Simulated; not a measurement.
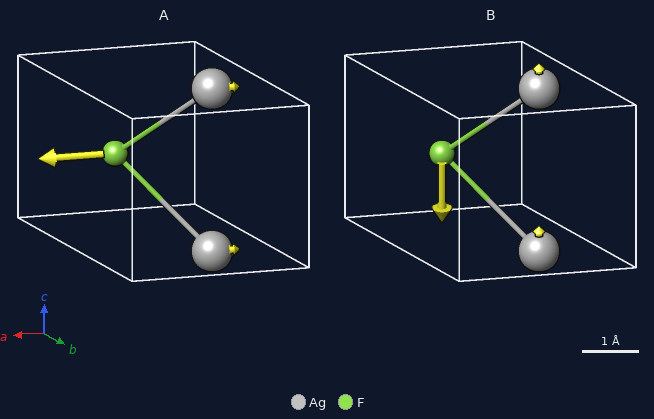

Modes of solid AgF (a generated structure), space group P-6m2 (No. 187), at the zone centre (one member of each degenerate set). The yellow arrows are the displacements of the atoms (eigenvector over the root of the mass), of arbitrary overall length and sign. The picture is a ball-and-stick view of the cell of the calculation, seen from a free direction.

The calculation used DFT PBE, scalar-relativistic, plane waves, PAW.

The frequencies depend somewhat on the k-mesh and the smearing.

**Which are infrared-active and which Raman-active?**

A is E′, infrared- and Raman-active by symmetry (126 cm⁻¹). B is A₂″, infrared-active by symmetry (208 cm⁻¹). In a metal the free carriers screen the infrared response.

Run time: the PBE phonon run behind this needed 2.5 min of wall time on one thread of Arm Neoverse V2, with a peak memory of 1.2 GiB. The host was shared with other jobs. The program was a development build.
